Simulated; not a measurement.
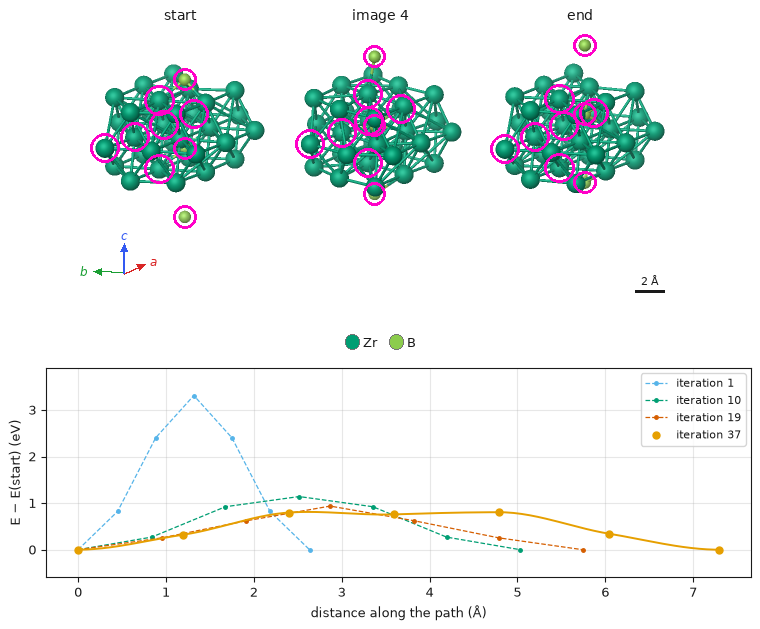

A search for the minimum-energy path of Zr with an interstitial B (13 atoms in the cell) by the nudged elastic band. Images are numbered from 0 (start) to 6 (end). The plot follows the band through its iterations. The picture is a ball-and-stick view of the atoms within 5.5 Å of the middle of the path, seen from a free direction. The atoms that move most are ringed. Bonds to atoms that aren't drawn are left out.

Computed with DFT PBE, scalar-relativistic, plane waves, PAW. Run with plane-wave cutoff 420 eV; k-point mesh 3 × 2 × 3; Gaussian smearing 0.1 eV; 5 movable images; climbing image; force threshold 0.05 eV/Å; iteration limit 74; starting path by image-dependent pair potential.

Judge this run.

The run is converged, with reservations. The band converged in 37 iterations. The climbing image converged on the top of the path. A check of its curvatures found one unstable direction (−0.61 eV/Å²), as a transition state must have. The first iteration put the highest image at 3.31 eV. The barrier is about 0.80 eV in both directions, with image 4 at the top; the ends have the same energy. The profile has 2 maxima (images 2, 4) with a dip at image 3 (+0.76 eV), so the process runs in steps.

Limits of the set-up: the k-point mesh may be coarse for a cell with partly filled bands; the periodic images lie only 5.1 Å apart, so the values are limited by the cell's size.

Time and hardware: the PBE path search behind this (13 atoms in its input) needed 36 min of wall time on 4 threads of Arm Neoverse V1, with a peak memory of 2.3 GiB. Command: `dft run input.yaml --threads 4 --pin off --max-ram 10240MiB --backend cpu --events-out ev --progress --plain --runs-dir out`. The host was shared, so the time is rough. The program was a development build.
